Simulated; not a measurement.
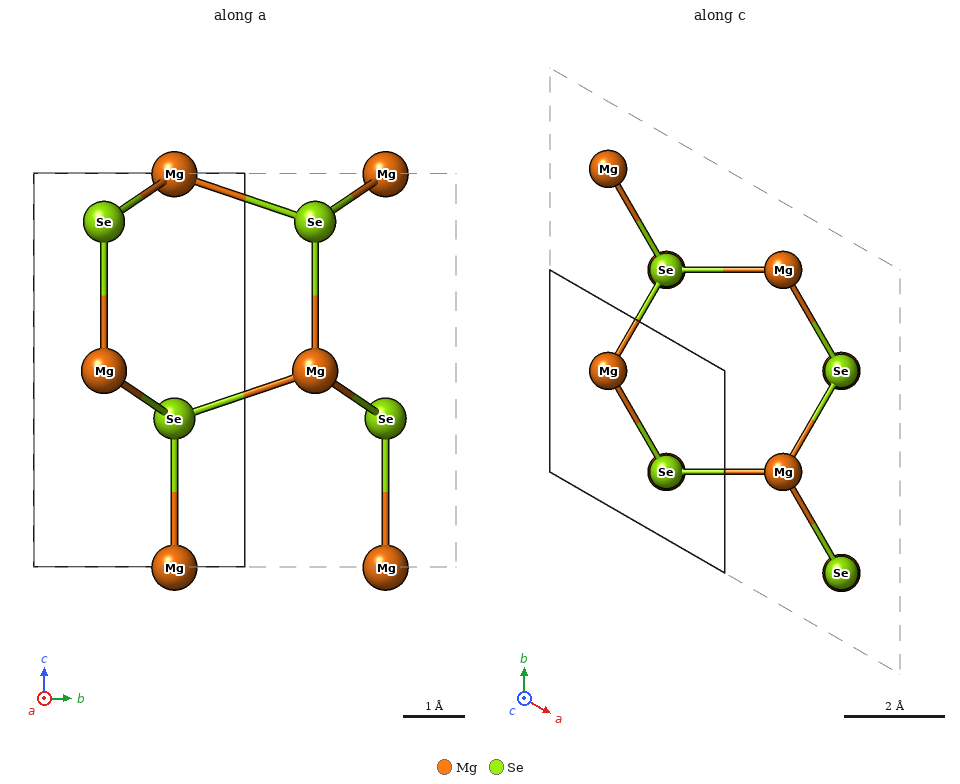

The structure above is drawn in ball-and-stick style and viewed along the a axis and along the c axis. The drawing covers 2×2×1 cells, and the solid lines enclose one conventional unit cell.

MgSe, space group P6_3mc (No. 186), a = 4.05 Å, b = 4.05 Å, c = 6.54 Å, α = 90.00°, β = 90.00°, γ = 120.00°.

The numbers come from DFT, r2SCAN, plane waves, PAW, using 500 eV cutoff, Brillouin-zone sampling on a 12×12×4 mesh, no spin polarisation.

Is it conducting or gapped at this level?

Answer. An insulator at this level, with a gap of 3.95 eV, direct.

Give the pressure and its sign.

Answer. The computed pressure is 7.8 GPa (compressed: it would expand).

Its origin is a structure type filled with these elements by a generator (whether the compound takes this form wasn't checked). The cell was then strained or its atoms displaced on purpose. The program was used for an electronic-structure calculation on it.

At this level of theory the cell isn't at rest (compressed, at 8 GPa), so its distances can differ from those at equilibrium, the more so the softer the solid.

The r2SCAN single point behind this (4 atoms in its input) needed 8.9 s of wall time on 4 threads of Intel Xeon at 2.7 GHz, with a peak memory of 0.63 GiB. Launch command: `dft run input.yaml --threads 4 --pin off --max-ram 4608MiB --backend cpu --events-out ev --progress --plain --runs-dir out`. The host was shared, and the program was a development build.
